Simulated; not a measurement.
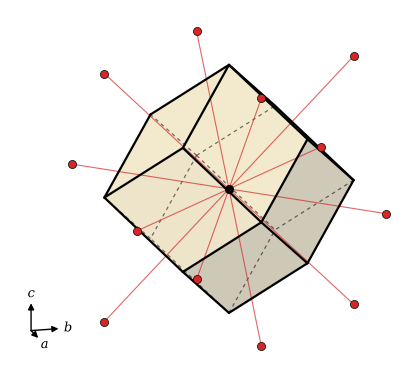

For Si2W, the input geometry of an electronic-structure calculation (not necessarily at equilibrium); the starting structure was generated, so it need not be a known form of this composition: the Wigner–Seitz cell of the crystal's lattice, with lines to the lattice points that define its faces. The drawing is computed from the coordinates (standard cell, symmetry found to 0.002 Å).

a = 5.890 Å, b = 5.890 Å, c = 5.890 Å, α = 90.00°, β = 90.00°, γ = 90.00°; lattice centring F.

> Which of Fedorov's five parallelohedra is it?

A rhombic dodecahedron: 12 faces (12 with 4 edges), 24 edges, 14 vertices. Its volume is that of the primitive cell, 51.1 Å³.

> Which lattice vectors do the faces bisect?

```csv
example,length (Å),faces,edges of each,area (Å²)
1/2 a + 1/2 b,4.17,12,4,6.1
```

The PBE single point behind this (3 atoms in its input) took 29 s of wall time on one thread of Intel Xeon 6975P-C (Granite Rapids), with a peak memory of 0.43 GiB. The host was shared with other jobs. The program was a development build.
